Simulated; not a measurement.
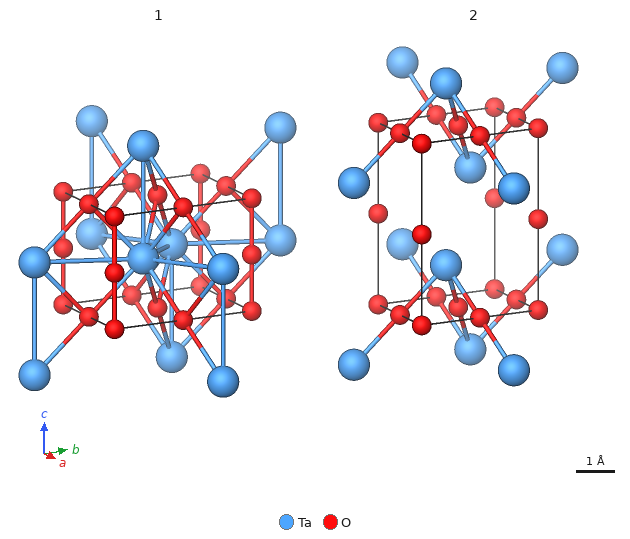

Two geometries of solid Ta₂O₅ (a generated structure, set up in P-3m1) (coarse preliminary run), drawn at one scale. One is the start of a relaxation, the other its converged end. Style: ball-and-stick. Shown: the cell of the calculation, slightly off an axis.

Theory: DFT PBE, scalar-relativistic, plane waves, PAW. Set-up: plane-wave cutoff 420 eV; k-point mesh 6 × 6 × 4; occupations gaussian; smearing width 0.1 eV; no spin polarisation; cell and atoms relaxed; force threshold 0.04 eV/Å; at most 70 steps.

Which of the two is the end point?

Structure 1 is the relaxed one. Over 16 accepted moves (20 points after the start) the energy falls by 3.908 eV per cell of the calculation. Largest force component: 0.41 eV/Å at the start, 0.00017 eV/Å at the end. The pressure goes from 17.94 to 0.11 GPa. The line search rejected the trial step at point 12 of the run, counted from 0. At 3 points the geometry stayed and the basis and grid were re-selected for the new cell (energy shift of 0.381 eV per cell of the calculation at most each time). The largest moves relative to the cell, 0.72 Å, are those of Ta atoms. O stays in place. The volume changes by −13.9 %, with a = b 4.442 → 5.237 Å (+17.9 %), c 4.925 → 3.053 Å (−38.0 %). Among the contacts that change: Ta–Ta 4.925 → 3.053 Å, O–Ta 3.842 → 2.148 Å, O–O 2.463 → 1.527 Å, Ta–Ta 3.457 → 3.024 Å. New bonds form, among them: O–O (2.46 → 1.53 Å), O–Ta (3.84 → 2.15 Å). The space group (tolerance 0.01 Å) goes from P-3m1 (No. 164) to P6/mmm (No. 191). The run took 3.3 min on 1 thread of Intel(R) Xeon(R) Processor @ 2.50GHz (Skylake/Cascade Lake), on a shared host, peak memory 0.4 GiB.
